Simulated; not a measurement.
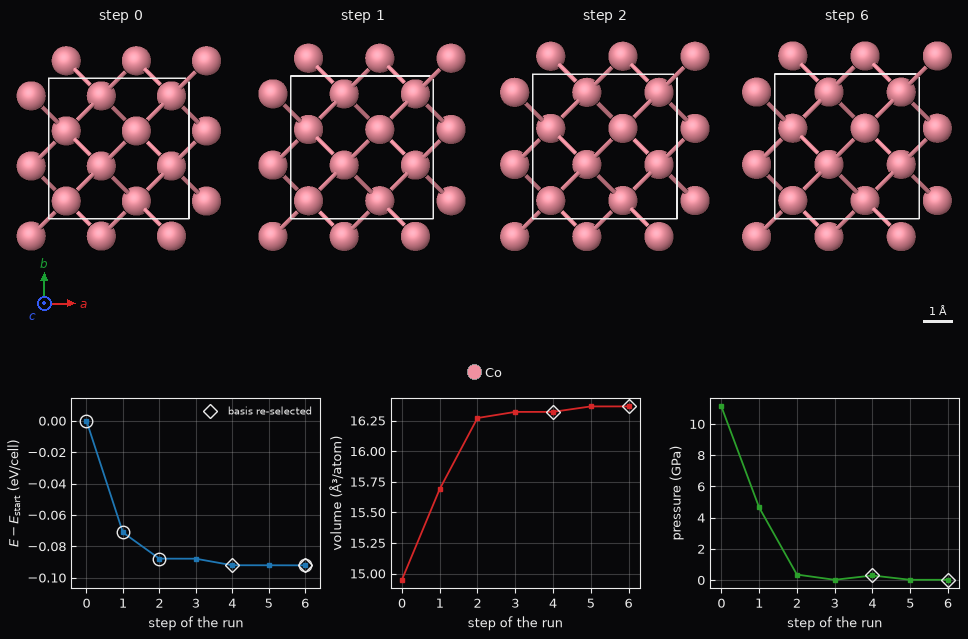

Frames of a relaxation of solid Co (a generated structure, set up in Fd-3m), marked on the history of the run. A ball-and-stick model of the conventional cell (4 times the calculation's cell), seen along the c axis. Lengths and directions refer to the drawn axes.

Phase: diamond.

The calculation used an electronic-structure code, DFT, PBE, plane waves (420 eV) with PAW, scalar-relativistic.

Input
```yaml
crystal:
  lattice:
    - [0.0, 2.4634331982, 2.4634331982]
    - [2.4634331982, 0.0, 2.4634331982]
    - [2.4634331982, 2.4634331982, 0.0]
  atoms:
    - { symbol: Co, position: [0.125, 0.125, 0.125], spin: 1.7 }
    - { symbol: Co, position: [0.875, 0.875, 0.875], spin: 1.7 }
hamiltonian:
  xc: pbe
  pseudopotentials:
    kind: paw
    paw:
      Co: "pseudopotentials/Co.paw"
basis:
  ecutwfc: 420
  fft_grid_basis: typed
kpoints:
  mp_grid: { grid: [11, 11, 11], shift: [0, 0, 0] }
magnetization:
  spin_polarized: true
scf:
  occupations: { method: fermi_dirac, width: 0.05 }
relax:
  max_steps: 60
  f_tol: 0.01
  cell: {}
output:
  write_density: true
  write_potential: true
  elf: true
  volumetric_format: npy
```

Command:
```bash
dft run input.yaml --threads 1 --pin off --max-ram 3584MiB --backend cpu --events-out ev --progress --plain --runs-dir out
```

Q: Describe the path.

A: No atom moves by more than 0.005 Å relative to the cell. The drawn cell changes as follows: a = b = c 4.927 → 5.078 Å (+3.1 %); the volume changes by +9.5 %. Some distances before and after: Co1–Co2 2.133 → 2.199 Å. The space group stays Fd-3m (No. 227). The energy falls by 92.1 meV per cell of the calculation in 4 accepted moves (6 points after the start). All forces vanish by symmetry, so only the cell relaxes. The pressure goes from 11.13 to 0.02 GPa. At 2 points the geometry stayed and the basis and grid were re-selected for the new cell (energy shift of 4.2 meV per cell of the calculation at most each time). Energy changes below include the shifts from bases selected anew. From step 0 to 1: volume +5.0 %, energy −71.1 meV per cell of the calculation. From step 1 to 2: volume +3.7 %, energy −16.7 meV per cell of the calculation. From step 2 to 6: volume +0.6 %, energy −4.3 meV per cell of the calculation.

| step | E − E(0), meV/atom | pressure, GPa | volume, Å³/atom | note |
| --- | --- | --- | --- | --- |
| 0 | 0.00 | 11.13 | 14.949 |  |
| 1 | -35.56 | 4.66 | 15.691 |  |
| 2 | -43.91 | 0.36 | 16.272 |  |
| 3 | -43.93 | 0.02 | 16.322 |  |
| 4 | -46.01 | 0.30 | 16.322 | same geometry, new basis |
| 5 | -46.02 | 0.02 | 16.366 |  |
| 6 | -46.05 | 0.02 | 16.366 | same geometry, new basis |

Cost: the PBE relaxation behind this (2 atoms in its input) needed 63 s on one thread of Intel Xeon Platinum 8259CL (Skylake/Cascade Lake). The host was shared with other jobs. The program was a development build.
